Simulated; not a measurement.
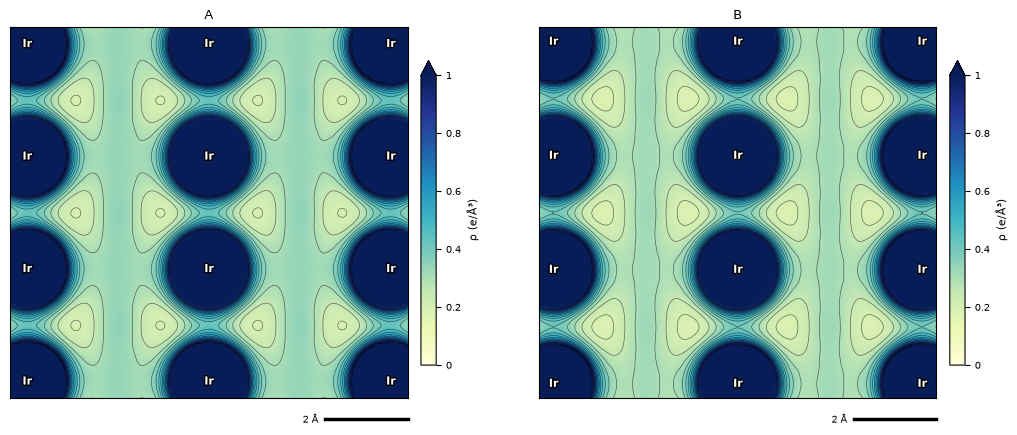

Ir. The valence electron density of two cells that differ in size, on the (100) plane of each (indices in the axes of the calculation cell), at one length scale and on one colour scale; one has 15.1 and the other 15.8 Å³ an atom.

Computed with DFT, BLYP, plane waves (420 eV) with PAW, scalar-relativistic.

The density is the valence pseudo-density of a PAW calculation; it isn't the true density close to the nuclei.

**Which is the denser cell? Describe the effect of the change.**

Panel A is the smaller cell, by 4 % in volume. From the larger cell to the smaller, one Ir–Ir contact goes from 2.75 to 2.72 Å, and the density at its midpoint from 0.4 to 0.42 e/Å³; the pressure goes from 0.0 to 12 GPa.

Time and hardware: of two timed runs behind this (BLYP equation of state), the shorter took 2.4 s of wall time and the longer 2.5 s, on 2 threads of Intel Xeon 6975P-C (Granite Rapids). Shared hosts; development build.
